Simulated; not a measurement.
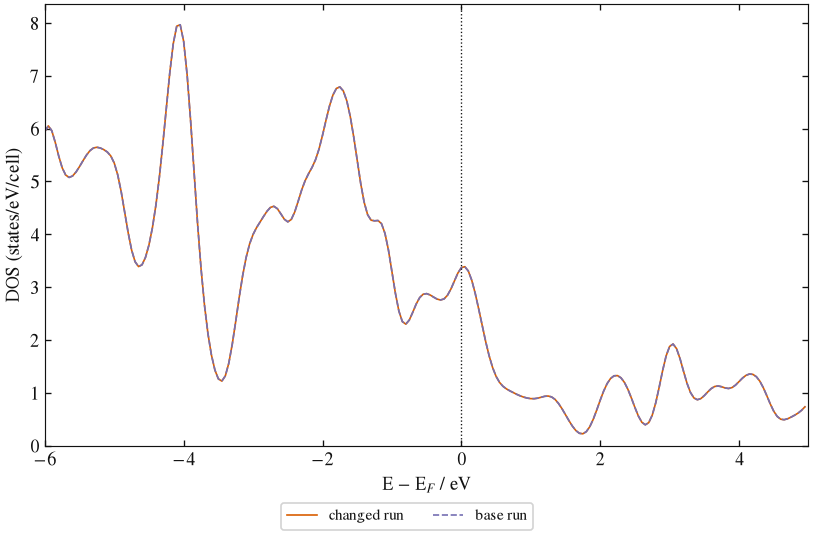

Densities of states of two runs on ZnPt$_{3}$, space group P4/mmm, 4 atoms in the cell, each from its own Fermi level, built from the levels of each run's k mesh with Gaussians 0.4 eV wide, which blur the band edges.

Input of the base run:

```
crystal:
  lattice:
    - [3.800342, 0.0, 0.0]
    - [0.0, 3.800342, 0.0]
    - [0.0, 0.0, 3.82068]
  atoms:
    - { symbol: Pt, position: [0.0, 0.5, 0.5] }
    - { symbol: Pt, position: [0.5, 0.0, 0.5] }
    - { symbol: Zn, position: [0.0, 0.0, 0.0] }
    - { symbol: Pt, position: [0.5, 0.5, 0.0] }
  symmetry: { tolerance: 0.0003 }
kpoints:
  mp_grid: { grid: [5, 5, 5], shift: [0, 0, 0] }
magnetization:
  spin_polarized: false
scf:
  occupations: { method: gaussian, width: 0.2231 }
hamiltonian:
  pseudopotentials: { kind: paw }
  xc: r2scan
basis:
  ecutwfc: 500
output:
  forces: true
  stress: true
  eigenvalues: true
  write_density: true
  write_potential: true
  elf: true
  volumetric_format: npy
```

Command:
```bash
dft run input.yaml --threads 1 --pin off --max-ram 2560MiB --backend cpu --events-out ev --progress --plain --runs-dir out
```

The second run changes crystal.symmetry from { tolerance: 0.0003 } to { detect: false }.

Q: What does the change do to the electronic structure?

A: Almost nothing at this scale: the two curves lie nearly on top of each other. Both runs have no gap on their mesh. The free energy is unchanged within 0.1 meV an atom.

On the base run: The structure was built from a prototype or by substitution, so it need not be a known phase. Spin-orbit coupling is left out, which matters for Pt.

Time and hardware: of two timed runs behind this (inputs of 4 atoms), the shorter needed 3.5 s of wall time and the longer 14 s, on one thread of Intel Xeon 6975P-C (Granite Rapids). The hosts were shared with other jobs. The program was a development build.
